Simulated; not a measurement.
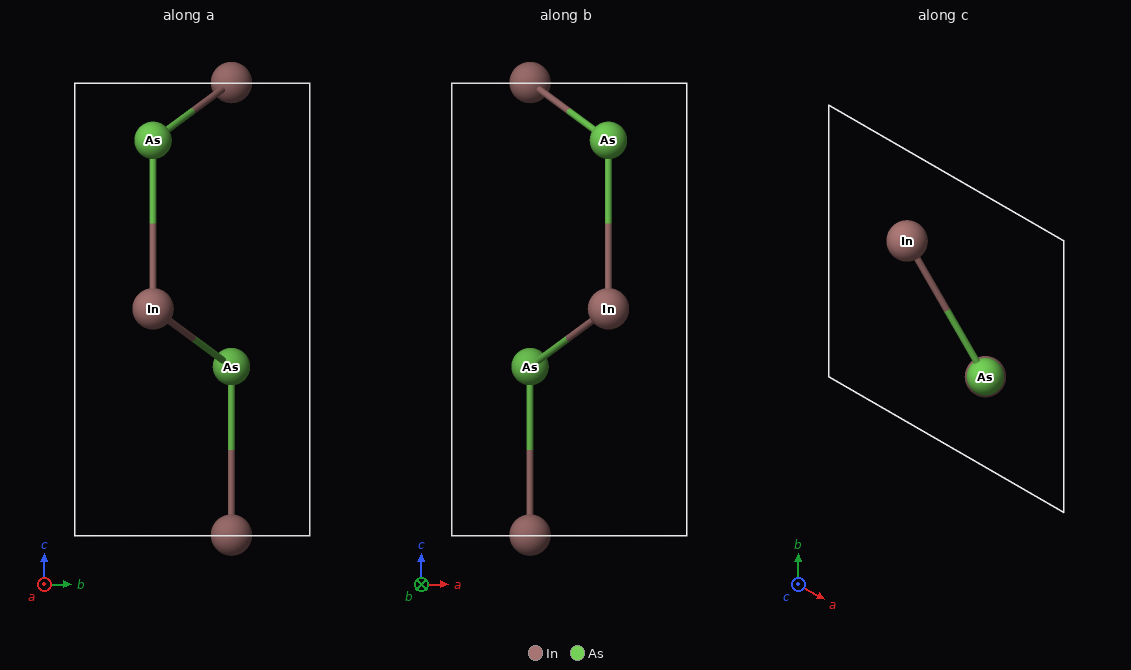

View along the a axis, along the b axis and along the c axis, drawn as a ball-and-stick model. Lines trace the edges of the conventional unit cell.

Lattice parameters: a = 4.3121 Å, b = 4.3121 Å, c = 7.1854 Å, α = 90.000°, β = 90.000°, γ = 120.000°.

From the views, write a CIF with its space group and independent sites, with free fractional coordinates to two decimals.

Answer.
```cif
data_structure
_symmetry_space_group_name_H-M 'P 63 m c'
_symmetry_Int_Tables_number 186
_cell_length_a 4.3121
_cell_length_b 4.3121
_cell_length_c 7.1854
_cell_angle_alpha 90.000
_cell_angle_beta 90.000
_cell_angle_gamma 120.000
_cell_volume 115.70
loop_
_atom_site_label
_atom_site_type_symbol
_atom_site_symmetry_multiplicity
_atom_site_Wyckoff_symbol
_atom_site_fract_x
_atom_site_fract_y
_atom_site_fract_z
_atom_site_occupancy
In1 In 2 b 0.3333 0.6667 0.00 1
As1 As 2 b 0.3333 0.6667 0.37 1
```

The structure was taken from a structure type filled with these elements by a generator (whether the compound takes this form wasn't checked). The cell was then strained or its atoms displaced on purpose. The program was used for an electronic-structure calculation on it.

The PBE single point behind this (4 atoms in its input) needed 6.9 s of wall time on 4 threads of Arm Neoverse V1, with a peak memory of 0.49 GiB. The command was `dft run input.yaml --threads 4 --pin off --max-ram 4608MiB --backend cpu --events-out ev --progress --plain --runs-dir out`. The host was shared, and the program was a development build.
